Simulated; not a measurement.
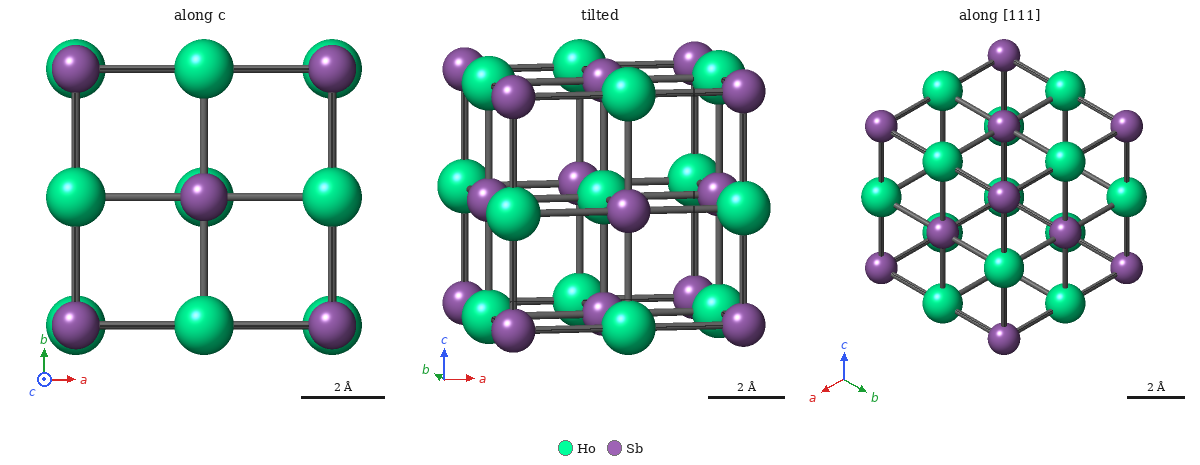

Ball-and-stick representation of a periodic structure, projected along the c axis, slightly off an axis and along [111]. Lines trace the edges of the conventional unit cell.

Bonds shown: Ho–Sb up to 3.90 Å (cut-off distances).

The composition is HoSb.

Question: Identify the structure type.

Answer: Rock salt (NaCl type).

Question: What is the coordination of Ho?

Answer: Six Sb in an octahedral arrangement at about 3.1 Å.

Question: How do the bonded atoms link up through the crystal?

Answer: The bonds build a three-dimensional framework.

The structure was taken from a structure type known for this compound. The cell was then set to another volume. A calculation with the program used it as input.

Timing: the r2SCAN single point behind this (2 atoms in its input) took 2 min of wall time on 4 threads of Arm Neoverse V1, with a peak memory of 1.3 GiB. The host was shared, so the time is rough. The program was a development build.
